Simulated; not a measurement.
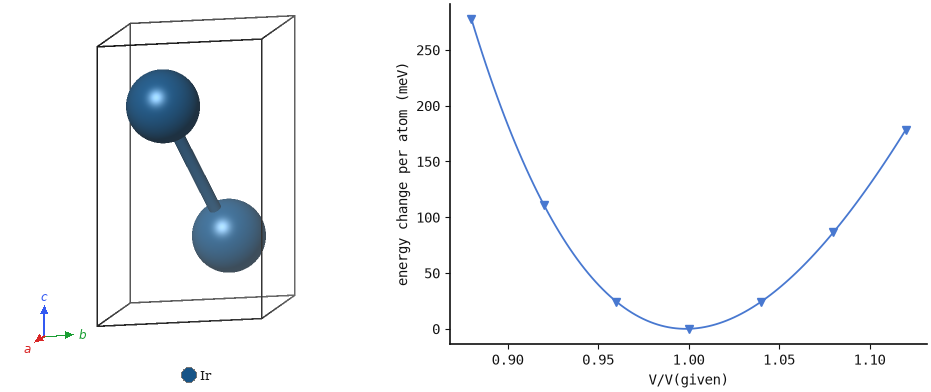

The plot gives the computed energy change per atom against V/V(given) for Ir, space group P6_3/mmc (No. 194). The conventional cell is drawn beside the plot.

Starting cell:
```cif
data_structure
_symmetry_space_group_name_H-M 'P 1'
_symmetry_Int_Tables_number 1
_cell_length_a 2.7566
_cell_length_b 2.7566
_cell_length_c 4.4703
_cell_angle_alpha 90.000
_cell_angle_beta 90.000
_cell_angle_gamma 120.000
_cell_volume 29.42
loop_
_atom_site_label
_atom_site_type_symbol
_atom_site_fract_x
_atom_site_fract_y
_atom_site_fract_z
_atom_site_occupancy
Ir1 Ir 0.33333 0.66667 0.25000 1
Ir2 Ir 0.66667 0.33333 0.75000 1
```

Method: plane-wave DFT, scalar-relativistic PAW made under PBE with cores redone for the functional, no dispersion; the given relaxed cell is scaled uniformly, energy at zero smearing counts from the unscaled cell, pressure at the given Fermi-Dirac smearing is positive in compression. Level: revPBE, no spin polarisation.

- wave cutoff: 420 eV
- smearing width: 0.1 eV
- k mesh: 15×15×8

V(given) is 14.71 Å³/atom.

This calculation gives: equilibrium volume 14.69 Å³/atom and bulk modulus 332 GPa.

Now the level changes from revPBE to LDA, each curve being scaled from that level's own relaxed cell. Predict the effect.

The equilibrium volume falls from 14.69 to 13.90 Å³/atom (−5.4 %) and the bulk modulus rises from 332 to 401 GPa (+21 %). As usual, the local density approximation binds more tightly than this gradient-corrected functional.

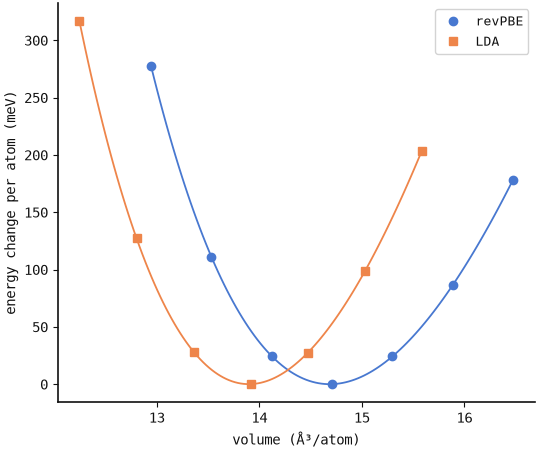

The two results together.

V0 and the bulk modulus come from third-order Birch–Murnaghan fits.

Run times: 14 timed runs behind this (inputs of 2 atoms) took 0.83 to 1.4 s of wall time each (median 0.93 s), on 2 threads of AMD EPYC 9R45 (Zen 5) or Intel Xeon 6975P-C (Granite Rapids). The hosts were shared, and the program was a development build.
